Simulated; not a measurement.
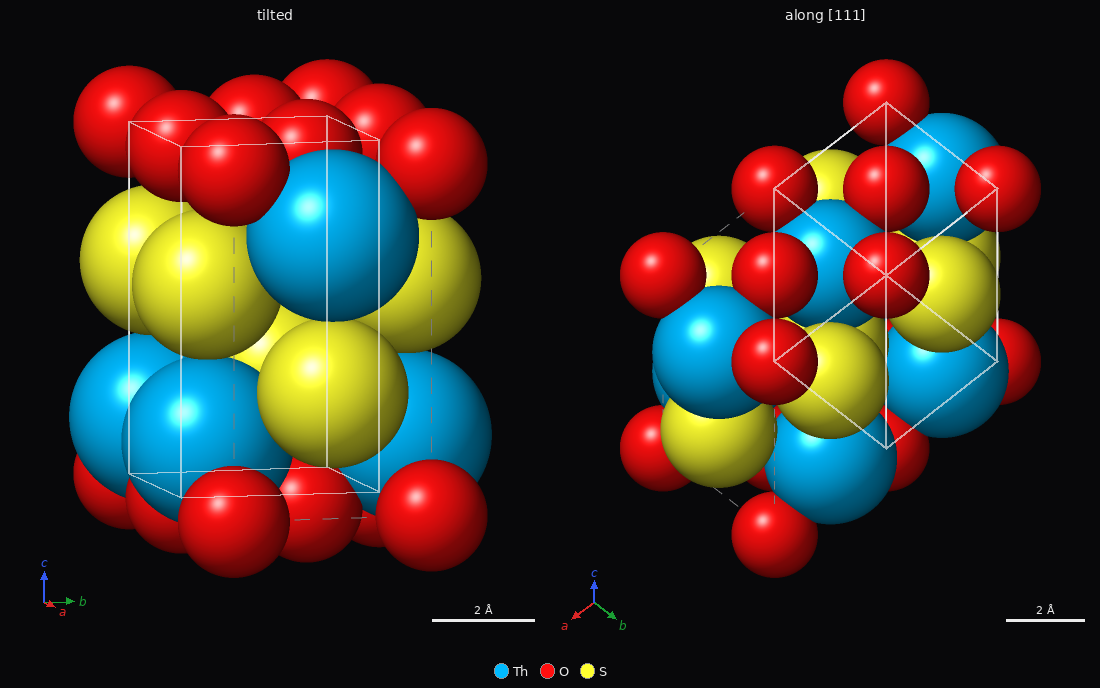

Space-filling drawing of the structure, looking slightly off an axis and along [111]. The structure is repeated 2×1×1 times; solid lines mark one conventional unit cell. Cell: a = 4.048 Å, b = 4.048 Å, c = 7.011 Å, α = 90.00°, β = 90.00°, γ = 90.00°.

What does the picture show?

The solid is ThSO. Its lattice is primitive tetragonal, its space group P4/nmm (No. 129). Type of structure: PbFCl type. Atoms per cell: 6 (2 Th, 2 S, 2 O).

Provenance: a structure type known for this compound. It was relaxed at fixed volume with DFT PBE, scalar-relativistic, plane waves, PAW.

At this level of theory the cell isn't at rest (stretched, at -8 GPa), so its distances can differ from those at equilibrium, the more so the softer the solid.

The PBE fixed-volume relaxation behind this (6 atoms in its input) took 13 s of wall time on 4 threads of Arm Neoverse V2, with a peak memory of 0.49 GiB. The host was shared with other jobs. The program was a development build.
